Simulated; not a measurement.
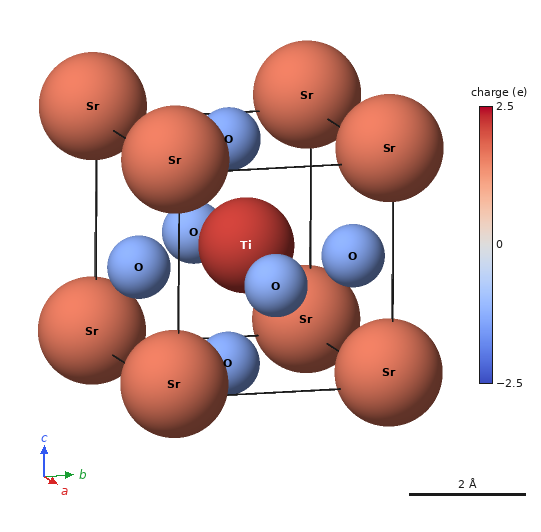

Structure drawing (spheres-only), viewed slightly off an axis. One simulation cell is framed, with atoms on its boundary repeated. The atoms of this SrTiO3 cell are coloured by their Bader charge.

Computational set-up: DFT, PAW plane waves, PBE, a basis cut at 420 eV, k-mesh 5×5×5, Fermi-Dirac smearing of 0.1 eV, collinear spins.

Interpret the colouring.

Most positive: Ti; most negative: O. Charges: about Sr +1.6 e; Ti +2.1 e; O -1.3 to -1.2 e.

About the cell: it is a generated cell, made by substituting some atoms of a known structure, with the atoms shaken, and it is unrelaxed. It went into a calculation with the program.

At this level of theory the cell isn't at rest (compressed, at 4 GPa and force components up to 3.5 eV/Å), so its distances can differ from those at equilibrium, the more so the softer the solid.

The run behind this (5 atoms in its input) took 2.2 min on one thread (processor not recorded). The program was a development build.
